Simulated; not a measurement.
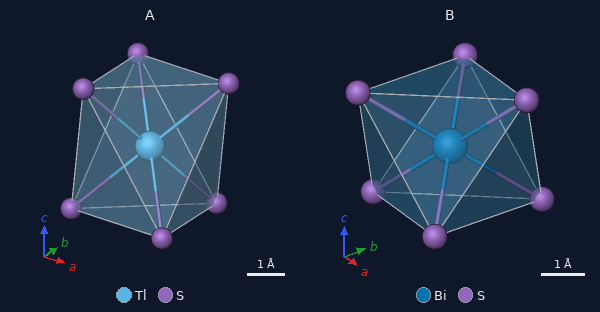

Coordination polyhedra in TlBiS₂ (R-3m). Continuous shape measures are computed against ideal polyhedra (0 is ideal; above about 3 the distortion is strong). Origin: the end point of a relaxation at fixed volume with the program, DFT PBEsol, scalar-relativistic, plane waves, PAW.

Name each polyhedron.

A. TlS6: a slightly distorted octahedron (coordination number 6, S = 0.94; next best trigonal prism, S = 14.7); mean bond 3.10 Å.
B. BiS6: an essentially ideal octahedron (coordination number 6, S = 0.07; next best trigonal prism, S = 16.5); mean bond 2.82 Å.

The PBEsol fixed-volume relaxation behind this (4 atoms in its input) took 27 s on 4 threads (processor not recorded). The program was a development build.
